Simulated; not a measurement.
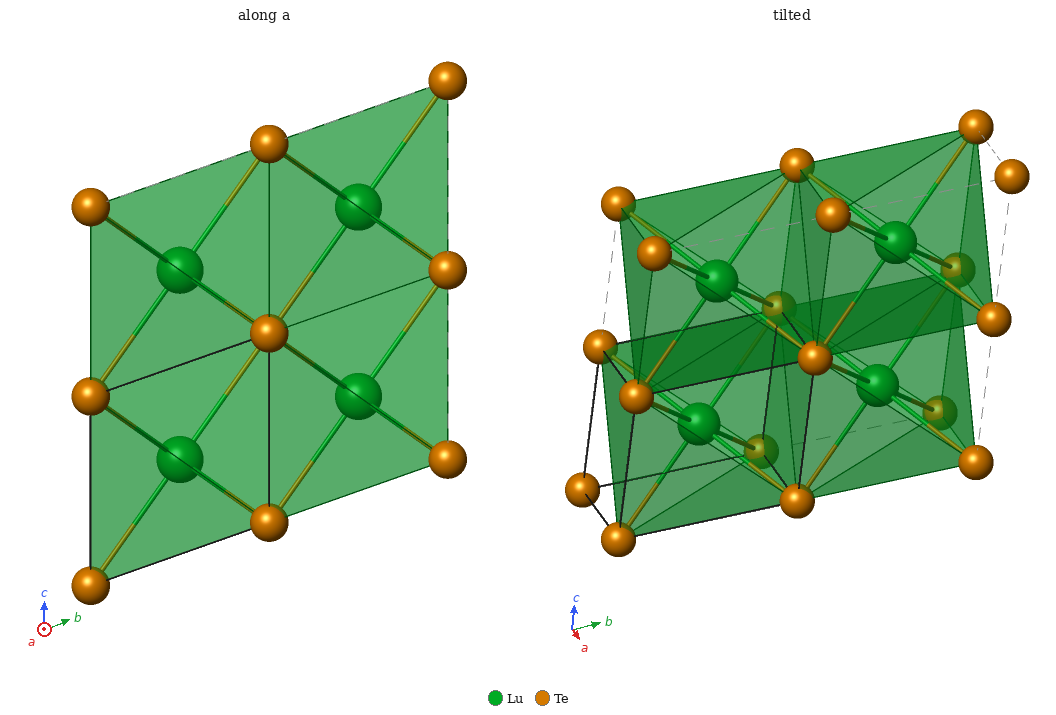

Structure drawing (polyhedral), viewed along the a axis and slightly off an axis. The structure is repeated 1×2×2 times; solid lines mark one simulation cell.

Full input:
```yaml
crystal:
  lattice:
    - [0.0, 3.0045525763, 3.0045525763]
    - [3.0045525763, 0.0, 3.0045525763]
    - [3.0045525763, 3.0045525763, 0.0]
  atoms:
    - { symbol: Lu, position: [0.5, 0.5, 0.5] }
    - { symbol: Te, position: [0.0, 0.0, 0.0] }
basis:
  ecutwfc: 420
  ecutrho_ratio: 4
kpoints:
  mp_grid: { grid: [10, 10, 10] }
hamiltonian:
  xc: pbesol
scf:
  occupations: { method: gaussian, width: 0.05 }
output:
  forces: true
  stress: true
  eigenvalues: true
```
Run as:
```sh
dft run input.yaml --threads 4 --pin off --max-ram 8192MiB --backend cpu --events-out ev --progress --plain --runs-dir out
```

Calculation details: unnamed code, DFT PBEsol, scalar-relativistic, plane waves, PAW; an energy cutoff of 420 eV, a 10×10×10 grid in reciprocal space, Gaussian smearing of 0.05 eV, no spin polarisation.

**What is the electronic character?**

No gap: in this calculation bands cross the Fermi level.

**Which way would the volume go on relaxing?**

The computed pressure is -2.0 GPa (stretched: it would shrink).

Starting structure: a structure type known for this compound. Earlier steps of the study may have refined or changed the cell and positions. A calculation with the program used it as input.

A run of the PBEsol single point behind this (2 atoms in its input) needed 1.3 s (wall time) on 4 threads of Arm Neoverse V2, with a peak memory of 0.4 GiB. The host was shared, and the program was a development build.
